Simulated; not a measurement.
**Two runs on MgO2**

System: MgO2 (6 atoms in the cell).
Method of run A: DFT PBE, scalar-relativistic, plane waves, PAW, no spin polarisation.

The structure was built on a prototype by a generator; it need not be a known phase. Text and figures count atoms from 1; the logs count them from 0 in places.

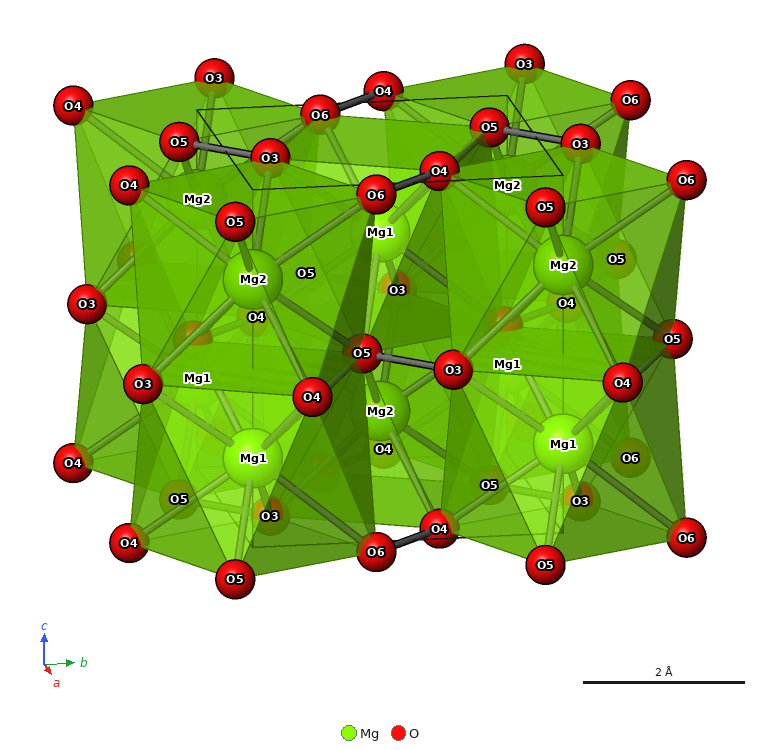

Figure 1. The structure as given in the input (polyhedral view of the cell 2 times as large as that of the calculation, set on its symmetry axes, seen slightly off an axis; polyhedra are completed across the faces of the cell; atoms are numbered from 1 in the order of the input).

## Input file, run A
```yaml
crystal:
  lattice:
    - [-1.9702572429, 1.9702572429, 2.3121279338]
    - [1.9702572429, -1.9702572429, 2.3121279338]
    - [1.9702572429, 1.9702572429, -2.3121279338]
  atoms:
    - { symbol: Mg, position: [0.25, 0.25, 0.0] }
    - { symbol: Mg, position: [0.75, 0.75, 0.0] }
    - { symbol: O, position: [0.1244081544, 0.6244081544, 0.7488163087] }
    - { symbol: O, position: [0.6244081544, 0.8755918456, 0.5] }
    - { symbol: O, position: [0.8755918456, 0.3755918456, 0.2511836913] }
    - { symbol: O, position: [0.3755918456, 0.1244081544, 0.5] }
basis:
  ecutwfc: 420
kpoints:
  mp_grid: { grid: [8, 8, 8] }
hamiltonian:
  xc: pbe
scf:
  occupations: { method: fixed }
output:
  forces: true
  stress: true
  eigenvalues: true
  write_density: true
  write_potential: true
  elf: true
  volumetric_format: npy
relax:
  adjacent_minimum: "off"
  f_tol: 0.002
  max_steps: 60
  cell: { stress_tol: 0.065, p_target: 130.0 }
```

Launched with:
```bash
dft run input.yaml --threads 2 --pin off --max-ram 5120MiB --backend cpu --events-out ev --progress --plain --runs-dir out
```

Hardware: 2 threads of Arm Neoverse V2, 24 GiB of memory available, shared host.

## Output, shortened to warnings, some set-up lines, iterations and results (run A)
```
Basis set: ecut = 420 eV, 699 PW (Γ), exchange–correlation on 50×50×50 points (8 copies of the dense FFT grid, shifted against one another)
Symmetry: 16 space group operations
k-points: 59 of 512
Initial density: superposition of atomic densities (neutral atoms: chi_scale 0, normalization atom), corrected by the library's trained network
[...]
SCF iter   1: F=—  HF=-6111.123427 eV  |F-HF|=—  |Δ(HF+E_count)|=         —  Δρ=1.19e-2  dr2=2.38e-2  ethr=1.77e-3  ⟨swp⟩=4.9  Hψ=6437  notcnv=0  defer=234
SCF iter   2: F=—  HF=-6111.119575 eV  |F-HF|=—  |Δ(HF+E_count)|=   3.85e-3  Δρ=4.09e-3  dr2=2.36e-3  ethr=5.42e-5  ⟨swp⟩=2.6  Hψ=3035  notcnv=0  defer=236
SCF iter   3: F=—  HF=-6111.120176 eV  |F-HF|=—  |Δ(HF+E_count)|=   6.01e-4  Δρ=1.55e-3  dr2=3.31e-4  ethr=5.36e-6  ⟨swp⟩=2.2  Hψ=2282  notcnv=0  defer=236
SCF iter   4: F=—  HF=-6111.120348 eV  |F-HF|=—  |Δ(HF+E_count)|=   1.72e-4  Δρ=1.61e-4  dr2=2.56e-6  ethr=7.53e-7  ⟨swp⟩=2.1  Hψ=2308  notcnv=0  defer=236
SCF iter   5: F=—  HF=-6111.120369 eV  |F-HF|=—  |Δ(HF+E_count)|=   2.16e-5  Δρ=3.42e-5  dr2=1.16e-7  ethr=5.81e-9  ⟨swp⟩=2.0  Hψ=2737  notcnv=0  defer=102
[... 12 lines ...]
SCF iter   1: F=—  HF=-6111.127707 eV  |F-HF|=—  |Δ(HF+E_count)|=         —  Δρ=4.67e-6  dr2=1.61e-9  ethr=3.17e-8  ⟨swp⟩=3.2  Hψ=10816  notcnv=0  defer=236
SCF iter   2: F=—  HF=-6111.127727 eV  |F-HF|=—  |Δ(HF+E_count)|=   2.01e-5  Δρ=2.31e-6  dr2=3.87e-10  ethr=3.67e-12  ⟨swp⟩=3.1  Hψ=3932  notcnv=0  defer=235
SCF iter   3: F=-6111.127727 eV  HF=-6111.127727 eV  |F-HF|=1.46e-11  |Δ(HF+E_count)|=  2.58e-10  Δρ=3.70e-7  dr2=1.95e-11  ethr=1.00e-12  ⟨swp⟩=11.1  Hψ=10038  notcnv=0
SCF 4 converged in 3 iterations: F = -6111.127727 eV  dr2 = 1.95e-11
relax step   4: F+E_penalty+E_count = -6111.12772665 eV  Δ(F+E_penalty+E_count) = -4.950e-5 eV  max|allowed force component| = 3.468e-4 eV/Å  Δτ_max = 0.0000 Å  P = +130.005 …
basis re-selected at this cell: Δ(F+E_penalty+E_count) = -4.950e-5 eV, ΔP = +0.004 GPa vs the last step (what re-selecting the basis moved, of the pressure what is left beyond the Pulay correction that the steps carried, after the strain that the cell walked since its last selection, with what the …
SCF converged after 3 iterations
Free energy (F): -6111.127727 eV
Harris-Foulkes:  -6111.127727 eV  (|F-HF|=1.46e-11)
Internal energy: -6111.127727 eV  (E = F + TS)
E sigma→0 (E₀):  -6111.127727 eV
Fermi energy:    15.823845 eV
--- Per-component energies (eV) ---
  E_band       = -373.995521
  E_kinetic    = 897.938107
  E_local      = -3119.342040  (includes V_loc(G=0)·N_el)
  E_nonlocal   = 387.153903
  E_hartree    = 1060.403451
  E_xc         = -366.349404
  E_vxc        = -469.655068  (∫ρ·V_xc dr)
  E_paw        = -1215.242503  (= ΣΔE_a)
  E_vpaw       = -190.907115  (= ΣTr[D̂ρ^β])
  E_aug_tail   = 0.009605  (compensation charges beyond the density's cutoff)
  E_ewald      = -3755.698844
  E_smearing   = -0.000000  (= −TS)
  E_closure    = -0.000000  (closes the sum)
  Σ components = -6111.127727   (vs F -6111.127727, Δ=0.00e0)
--- Forces (eV/Å), atoms counted from 1 ---
  atom   1  Mg    -0.00000000    -0.00000000     0.00000000
  atom   2  Mg    -0.00000000    -0.00000000     0.00000000
  atom   3  O     -0.00034679    -0.00034679     0.00000000
  atom   4  O      0.00034679    -0.00034679     0.00000000
  atom   5  O      0.00034679     0.00034679     0.00000000
  atom   6  O     -0.00034679     0.00034679     0.00000000
  max |Σ_I F_I| component: 2.82e-18 eV/Å
--- Stress (GPa, compression-positive) ---
      130.001235      -0.000000       0.000000
       -0.000000     130.001235      -0.000000
        0.000000       0.000000     130.012038
  P = ⅓ Tr σ = 130.0048 GPa (1300.048 kbar)
--- Relaxed structure (3 steps of the walk, 3 accepted, 1 SCFs on fresh bases) ---
  F+E_penalty+E_count = -6111.12772665 eV   max|allowed force component| = 3.468e-4 eV/Å   (the final SCF, on the basis selected at the relaxed cell)
  cell:  # Å, volume = 35.9110 Å³
    - [-1.970475730308423, 1.970475730308423, 2.312200323681661]
    - [1.970475730308423, -1.970475730308423, 2.312200323681661]
    - [1.970475730308423, 1.970475730308423, -2.312200323681661]
  atoms:
[...]
```

For run B the input was changed thus:
```diff
-  occupations: { method: fixed }
+  occupations: { method: gaussian, width: 0.1 }
-  write_density: true
-  write_potential: true
-  elf: true
-  volumetric_format: npy
-  f_tol: 0.002
+  f_tol: 0.05
-  cell: { stress_tol: 0.065, p_target: 130.0 }
+  cell: { stress_tol: 1.3, p_target: 130.0 }
```

How does run B compare with run A?

The total energy of run B is 1.2 meV per atom higher, which measures the change of settings and not a stability. The pressure goes from 130.00 to 130.16 GPa. The SCF takes 12 iterations over all geometry steps against 14. On the same kind of shared host run B took about 0.57 times as long.

## Output, shortened to warnings, some set-up lines, iterations and results (run B)
```
Basis set: ecut = 420 eV, 699 PW (Γ), exchange–correlation on 50×50×50 points (8 copies of the dense FFT grid, shifted against one another)
Symmetry: 16 space group operations
k-points: 59 of 512
Initial density: superposition of atomic densities (neutral atoms: chi_scale 0, normalization atom), corrected by the library's trained network
[...]
SCF iter   1: F=—  HF=-6111.123418 eV  |F-HF|=—  |Δ(HF+E_count)|=         —  Δρ=1.19e-2  dr2=2.39e-2  ethr=1.77e-3  ⟨swp⟩=5.4  Hψ=7365  notcnv=0
SCF iter   2: F=—  HF=-6111.119571 eV  |F-HF|=—  |Δ(HF+E_count)|=   3.85e-3  Δρ=4.17e-3  dr2=2.44e-3  ethr=5.44e-5  ⟨swp⟩=2.6  Hψ=3169  notcnv=0  defer=1
SCF iter   3: F=—  HF=-6111.120240 eV  |F-HF|=—  |Δ(HF+E_count)|=   6.70e-4  Δρ=9.73e-4  dr2=1.25e-4  ethr=5.54e-6  ⟨swp⟩=2.2  Hψ=2393  notcnv=0  defer=1
SCF iter   4: F=—  HF=-6111.120347 eV  |F-HF|=—  |Δ(HF+E_count)|=   1.06e-4  Δρ=1.10e-4  dr2=1.10e-6  ethr=2.84e-7  ⟨swp⟩=2.5  Hψ=2734  notcnv=0  defer=1
SCF iter   5: F=—  HF=-6111.120369 eV  |F-HF|=—  |Δ(HF+E_count)|=   2.25e-5  Δρ=1.81e-5  dr2=3.26e-8  ethr=2.51e-9  ⟨swp⟩=2.0  Hψ=2605  notcnv=0  defer=1
[... 6 lines ...]
SCF iter   4: F=-6111.120369 eV  HF=-6111.120369 eV  |F-HF|=0.00e0  |Δ(HF+E_count)|=  1.91e-11  Δρ=4.53e-8  dr2=2.16e-13  ethr=1.00e-12  ⟨swp⟩=1.0  Hψ=1652  notcnv=0
SCF iter   5: F=-6111.120369 eV  HF=-6111.120369 eV  |F-HF|=9.09e-13  |Δ(HF+E_count)|=    0.00e0  Δρ=1.02e-8  dr2=1.13e-14  ethr=1.00e-12  ⟨swp⟩=1.0  Hψ=1652  notcnv=0
SCF iter   6: F=-6111.120369 eV  HF=-6111.120369 eV  |F-HF|=9.09e-13  |Δ(HF+E_count)|=  1.82e-12  Δρ=3.52e-9  dr2=1.38e-15  ethr=1.00e-12  ⟨swp⟩=1.0  Hψ=3540  notcnv=0
SCF 2 converged in 6 iterations: F = -6111.120369 eV  dr2 = 1.38e-15
relax step   2: F+E_penalty+E_count = -6111.12036920 eV  Δ(F+E_penalty+E_count) = -4.093e-11 eV  max|allowed force component| = 9.548e-4 eV/Å  Δτ_max = 0.0000 Å  P = +130.163 …
basis re-selected at this cell: Δ(F+E_penalty+E_count) = -4.093e-11 eV, ΔP = +0.000 GPa vs the last step (what re-selecting the basis moved, of the pressure what is left beyond the Pulay correction that the steps carried, after the strain that the cell walked since its last selection, with what the …
SCF converged after 6 iterations
Free energy (F): -6111.120369 eV
Harris-Foulkes:  -6111.120369 eV  (|F-HF|=9.09e-13)
Internal energy: -6111.120369 eV  (E = F + TS)
E sigma→0 (E₀):  -6111.120369 eV
Fermi energy:    17.858805 eV
--- Per-component energies (eV) ---
  E_band       = -373.801156
  E_kinetic    = 897.975727
  E_local      = -3118.912535  (includes V_loc(G=0)·N_el)
  E_nonlocal   = 387.158896
  E_hartree    = 1060.268463
  E_xc         = -366.358719
  E_vxc        = -469.667831  (∫ρ·V_xc dr)
  E_paw        = -1215.242285  (= ΣΔE_a)
  E_vpaw       = -190.901944  (= ΣTr[D̂ρ^β])
  E_aug_tail   = 0.009603  (compensation charges beyond the density's cutoff)
  E_ewald      = -3756.019521
  E_smearing   = -0.000000  (= −TS)
  E_closure    = 0.000000  (closes the sum)
  Σ components = -6111.120369   (vs F -6111.120369, Δ=0.00e0)
--- Forces (eV/Å), atoms counted from 1 ---
  atom   1  Mg     0.00000000     0.00000000     0.00000000
  atom   2  Mg    -0.00000000     0.00000000    -0.00000000
  atom   3  O     -0.00095478    -0.00095478    -0.00000000
  atom   4  O      0.00095478    -0.00095478     0.00000000
  atom   5  O      0.00095478     0.00095478     0.00000000
  atom   6  O     -0.00095478     0.00095478    -0.00000000
  max |Σ_I F_I| component: 2.39e-18 eV/Å
--- Stress (GPa, compression-positive) ---
      130.186826      -0.000000       0.000000
       -0.000000     130.186826      -0.000000
        0.000000      -0.000000     130.114130
  P = ⅓ Tr σ = 130.1626 GPa (1301.626 kbar)
--- Relaxed structure (1 steps of the walk, 1 accepted, 1 SCFs on fresh bases) ---
  F+E_penalty+E_count = -6111.12036920 eV   max|allowed force component| = 9.548e-4 eV/Å   (the final SCF, on the basis selected at the relaxed cell)
  cell:  # Å, volume = 35.9019 Å³
    - [-1.9702572429, 1.9702572429, 2.3121279338]
    - [1.9702572429, -1.9702572429, 2.3121279338]
    - [1.9702572429, 1.9702572429, -2.3121279338]
  atoms:
    - { symbol: Mg, position: [0.25000000000000006, 0.25000000000000006, 0.0] }
[...]
```

## The two runs side by side

```tsv
quantity	run A	run B
outcome	converged	converged
free energy per atom (eV)	−1018.5213	−1018.5201
gap on the mesh (eV)	4.06	4.06
pressure (GPa)	130.00	130.16
largest force (eV/Å)	0.000	0.001
SCF iterations	14	12
irreducible k-points	59	59
wall time (shared host)	5.7 s	3.3 s
```

For both runs: The cell was relaxed to the target pressure of the input; what is minimised is then the enthalpy E + pV.
